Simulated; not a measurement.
System: InSe.

Calculation: a formula put on the sites of a structure type, uncorrected energy per atom over the elements' standard states (H N O F Cl as gases), plane-wave PAW DFT, cell and atoms relaxed at 0 K and 0 GPa, spin start parallel or as listed, metals to 4 meV/atom. Level: PBE, no spin polarisation.

wave cutoff 420 eV.

The names give the starting types; a cell can relax into another structure.

What does the calculation give for the formation energy of each starting structure type? The cases: caesium chloride type; FeSi (B20); CoSn type.

The lowest is FeSi (B20), at −0.437 eV/atom; the next, caesium chloride type, is 0.246 eV/atom higher. In rising order: FeSi (B20) (−0.437), caesium chloride type (−0.191), CoSn type (−0.139), in eV/atom. The volume per atom, in Å³, is 23.93 for caesium chloride type, 25.95 for FeSi (B20) and 28.15 for CoSn type. The final space group number is 221 for caesium chloride type, 225 for FeSi (B20) and 191 for CoSn type.

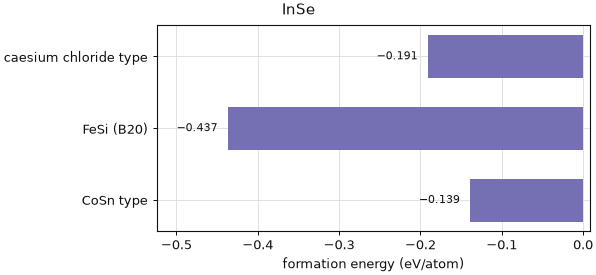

Note: no spin polarisation, a magnetic state may lie lower.

Cost: 3 timed runs behind this (PBE cell relaxation; inputs of 2 to 8 atoms) took 19 s to 2.6 min of wall time each, on one thread of Intel Xeon Platinum 8488C (Sapphire Rapids). The hosts were shared with other jobs. The program was a development build.
